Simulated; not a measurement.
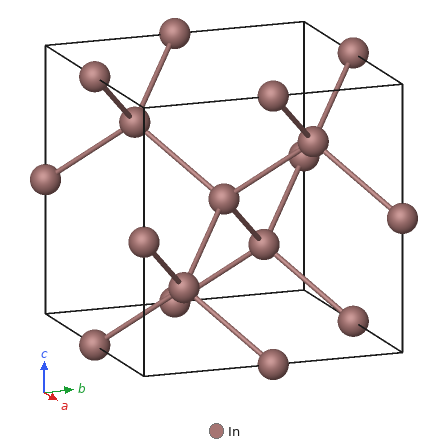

System: In, space group Fd-3m (No. 227). The picture shows the conventional cell.

Structure:
```
In
1.0
     0.00000    3.43512    3.43512
     3.43512    0.00000    3.43512
     3.43512    3.43512    0.00000
In
2
Direct
  0.12500 0.12500 0.12500
  0.87500 0.87500 0.87500
```

Input of one of the runs behind the figure:
```
crystal:
  lattice:
    - [0.0, 3.3886928306, 3.3886928306]
    - [3.3886928306, 0.0, 3.3886928306]
    - [3.3886928306, 3.3886928306, 0.0]
  atoms:
    - { symbol: In, position: [0.125, 0.125, 0.125] }
    - { symbol: In, position: [0.875, 0.875, 0.875] }
hamiltonian:
  xc: rpbe
  pseudopotentials:
    kind: paw
    paw:
      In: "pseudopotentials/In.paw"
basis:
  ecutwfc: 420
  fft_grid_basis: typed
kpoints:
  mp_grid: { grid: [9, 9, 9], shift: [0, 0, 0] }
magnetization:
  spin_polarized: false
scf:
  occupations: { method: fermi_dirac, width: 0.1 }
  lower_state_search: "off"
output:
  stress: true
```

Run as:
```bash
dft run input.yaml --threads 2 --pin off --max-ram 5120MiB --backend cpu --events-out ev --progress --plain --runs-dir out
```

Calculation: plane-wave DFT, scalar-relativistic PAW made under PBE with cores redone for the functional, no dispersion; the given relaxed cell is scaled uniformly, energy at zero smearing counts from the unscaled cell, pressure at the given Fermi-Dirac smearing is positive in compression. Level: RPBE, no spin polarisation.

- wave cutoff: 420 eV
- smearing width: 0.1 eV
- k mesh: 9×9×9

V(given) is 40.53 Å³/atom; the printed pressures vanish at a volume slightly off the minimum of the energy fit, as a finite basis (Pulay stress) and smearing make them.

Describe the result: the energy change per atom and pressure against V/V(given). The V/V(given) takes the values 0.88, 0.92, 0.96, 1.00, 1.04, 1.08, 1.12.

A third-order Birch–Murnaghan fit gives V0 = 40.24 Å³/atom, B0 = 16.9 GPa. The energy change per atom is 38.14 meV at V/V(given) 0.88 and 24.81 meV at 1.12; the lowest computed point is at V/V(given) 1.00 (0.00 meV), and no other minimum shows. The pressure falls from 3.13 GPa at V/V(given) 0.88 to −1.29 GPa at 1.12, and changes sign near 1.00.

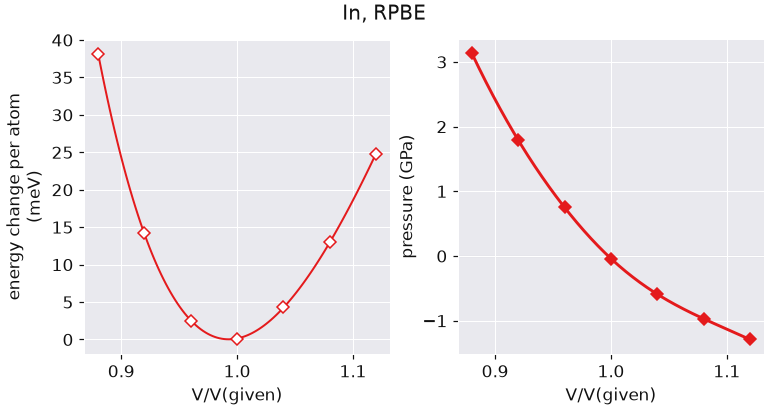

Cost: 7 timed runs behind this (RPBE equation of state; inputs of 2 atoms) took 0.73 to 1.2 s of wall time each (median 0.87 s), on 2 threads of Intel Xeon 6975P-C (Granite Rapids). The hosts were shared, and the program was a development build.
